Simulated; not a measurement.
## Mending a geometry relaxation on Bi

System: Bi (Pm-3m, 1 atom in the cell).
Method of run 1: DFT, PBE, plane waves, PAW.

The structure was made by a generator, so it may or may not be a known phase. Text and figures count atoms from 1; the logs count them from 0 in places.

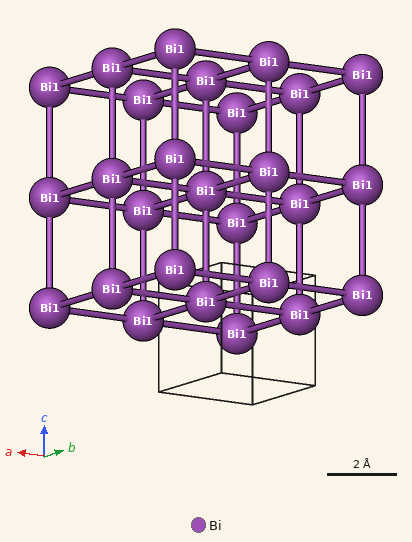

Figure 1. The structure as given in the input (ball-and-stick view of the cell of the calculation, repeated 3 × 3 × 3, seen at an oblique angle; atoms are numbered from 1 in the order of the input).

## The input, run 1
```yaml
crystal:
  lattice:
    - [3.2802700223, 0.0, 0.0]
    - [0.0, 3.2802700223, 0.0]
    - [0.0, 0.0, 3.2802700223]
  atoms:
    - { symbol: BIx, position: [0.5, 0.5, 0.5] }
basis:
  ecutwfc: 420
kpoints:
  mp_grid: { grid: [16, 16, 16] }
hamiltonian:
  xc: pbe
scf:
  occupations: { method: gaussian, width: 0.1 }
  max_iter: 80
output:
  forces: true
  eigenvalues: true
  stress: true
relax:
  adjacent_minimum: "off"
  f_tol: 0.01
  max_steps: 80
  cell: { stress_tol: 0.05 }
```

Launched with:
```bash
dft run input.yaml --threads 1 --pin off --max-ram 2560MiB --backend cpu --events-out ev --progress --plain --runs-dir out
```

Hardware: 1 thread of Arm Neoverse V2, 24 GiB of memory available, shared host.

## Output (run 1)
```
Error: YAML parse error: error: line 7 column 17: `BIx` is not an element symbol (H … Og, case-exact)
 --> <input>:7:17
  |
5 |     - [0.0, 0.0, 3.2802700223]
6 |   atoms:
7 |     - { symbol: BIx, position: [0.5, 0.5, 0.5] }
  |                 ^ `BIx` is not an element symbol (H … Og, case-exact)
8 | basis:
9 |   ecutwfc: 420
  |
```

What went wrong, and how is the input to be mended?

Answer. This input holds a deliberate fault: an unknown element (`crystal.atoms[0].symbol`). The program refused the input: “YAML parse error: error: line 7 column 17: `BIx` is not an element symbol (H … Og, case-exact) --> <input>:7:17 | 5 | - [0.0, 0.0, 3.2802700223] 6 | atoms: 7 | - { symbol: BIx, position: [0.5, 0.5, 0.5] } | ^ `BIx` is not an element symbol (H … Og, case-exact) 8 | basis: 9 | ecutwfc: 420 |”

A run of the same system that converges differs from this input as follows (lines with − go, lines with + come):
```diff
-    - { symbol: BIx, position: [0.5, 0.5, 0.5] }
+    - { symbol: Bi, position: [0.5, 0.5, 0.5] }
-  max_iter: 80
```

## Output, shortened to warnings, some set-up lines, iterations and results (run 2)
```
Basis set: ecut = 420 eV, 739 PW (Γ), exchange–correlation on 48×48×48 points (8 copies of the dense FFT grid, shifted against one another)
Symmetry: 48 space group operations
k-points: 165 of 4096
Initial density: superposition of atomic densities (neutral atoms: chi_scale 0, normalization atom), corrected by the library's trained network
[...]
SCF iter   1: F=—  HF=-12396.504567 eV  |F-HF|=—  |Δ(HF+E_count)|=         —  Δρ=7.56e-4  dr2=2.16e-4  ethr=1.77e-3  ⟨swp⟩=5.5  Hψ=11326  notcnv=0
SCF iter   2: F=—  HF=-12396.503945 eV  |F-HF|=—  |Δ(HF+E_count)|=   6.23e-4  Δρ=6.41e-4  dr2=1.64e-4  ethr=1.44e-6  ⟨swp⟩=2.5  Hψ=4623  notcnv=0
SCF iter   3: F=—  HF=-12396.503983 eV  |F-HF|=—  |Δ(HF+E_count)|=   3.81e-5  Δρ=2.26e-4  dr2=1.69e-5  ethr=1.09e-6  ⟨swp⟩=2.6  Hψ=3030  notcnv=0
SCF iter   4: F=—  HF=-12396.503984 eV  |F-HF|=—  |Δ(HF+E_count)|=   1.50e-6  Δρ=1.66e-4  dr2=6.54e-6  ethr=1.13e-7  ⟨swp⟩=2.0  Hψ=2313  notcnv=0
SCF iter   5: F=—  HF=-12396.503982 eV  |F-HF|=—  |Δ(HF+E_count)|=   2.51e-6  Δρ=1.02e-4  dr2=2.24e-6  ethr=4.36e-8  ⟨swp⟩=2.0  Hψ=2888  notcnv=0
[... 14 lines ...]
SCF iter   2: F=—  HF=-12396.504091 eV  |F-HF|=—  |Δ(HF+E_count)|=   8.84e-6  Δρ=2.73e-6  dr2=4.82e-10  ethr=1.75e-11  ⟨swp⟩=3.5  Hψ=3986  notcnv=0
SCF iter   3: F=—  HF=-12396.504091 eV  |F-HF|=—  |Δ(HF+E_count)|=  5.13e-10  Δρ=9.44e-7  dr2=4.86e-11  ethr=3.22e-12  ⟨swp⟩=2.4  Hψ=2710  notcnv=0
SCF iter   4: F=-12396.504091 eV  HF=-12396.504091 eV  |F-HF|=1.82e-12  |Δ(HF+E_count)|=  9.09e-11  Δρ=1.17e-7  dr2=2.02e-12  ethr=1.00e-12  ⟨swp⟩=7.7  Hψ=10423  notcnv=0
SCF 4 converged in 4 iterations: F = -12396.504091 eV  dr2 = 2.02e-12
relax step   4: F+E_penalty+E_count = -12396.50409069 eV  Δ(F+E_penalty+E_count) = +3.049e-5 eV  max|allowed force component| = 0.000e0 eV/Å  Δτ_max = 0.0000 Å  P = -0.000 …
basis re-selected at this cell: Δ(F+E_penalty+E_count) = +3.049e-5 eV, ΔP = +0.000 GPa vs the last step (what re-selecting the basis moved, of the pressure what is left beyond the Pulay correction that the steps carried, after the strain that the cell walked since its last selection, with what the …
SCF converged after 4 iterations
Free energy (F): -12396.504091 eV
Harris-Foulkes:  -12396.504091 eV  (|F-HF|=1.82e-12)
Internal energy: -12396.500951 eV  (E = F + TS)
E sigma→0 (E₀):  -12396.502521 eV
Entropy (-TS):   -0.003139 eV (-3.139 meV/atom)
Fermi energy:    9.705611 eV
--- Per-component energies (eV) ---
  E_band       = -108.901035
  E_kinetic    = 301.909887
  E_local      = -1540.456193  (includes V_loc(G=0)·N_el)
  E_nonlocal   = 559.600233
  E_hartree    = 500.024407
  E_xc         = -150.981115
  E_vxc        = -143.862129  (∫ρ·V_xc dr)
  E_paw        = -10663.212840  (= ΣΔE_a)
  E_vpaw       = -286.141170  (= ΣTr[D̂ρ^β])
  E_aug_tail   = -0.000433  (compensation charges beyond the density's cutoff)
  E_ewald      = -1403.384898
  E_smearing   = -0.003139  (= −TS)
  E_closure    = -0.000000  (closes the sum)
  Σ components = -12396.504091   (vs F -12396.504091, Δ=0.00e0)
--- Forces (eV/Å), atoms counted from 1 ---
  atom   1  Bi    -0.00000000    -0.00000000     0.00000000
  max |Σ_I F_I| component: 2.52e-29 eV/Å
--- Stress (GPa, compression-positive) ---
       -0.000124       0.000000       0.000000
        0.000000      -0.000124       0.000000
        0.000000       0.000000      -0.000124
  P = ⅓ Tr σ = -0.0001 GPa (-0.001 kbar)
--- Relaxed structure (3 steps of the walk, 3 accepted, 1 SCFs on fresh bases) ---
  F+E_penalty+E_count = -12396.50409069 eV   max|allowed force component| = 0.000e0 eV/Å   (the final SCF, on the basis selected at the relaxed cell)
  cell:  # Å, volume = 35.1315 Å³
    - [3.2751590537388156, -2.182720603638867e-33, 6.419766481290786e-35]
    - [-2.1185229388259594e-33, 3.2751590537388156, 0.0]
    - [0.0, 0.0, 3.2751590537388156]
  atoms:
    - { symbol: Bi, position: [0.5, 0.5, 0.5] }
```

## The two runs side by side

| quantity | run 1 | run 2 |
| --- | --- | --- |
| outcome | refused | converged |
| free energy per atom (eV) | – | −12396.5041 |
| gap on the mesh (eV) | – | 0.00 |
| pressure (GPa) | – | 0.00 |
| volume per atom (Å³) | – | 35.13 |
| largest force (eV/Å) | – | 0.000 |
| SCF iterations | – | 16 |
| irreducible k-points | – | 165 |

Notes on run 2: Spin–orbit coupling is left out, which matters for Bi.
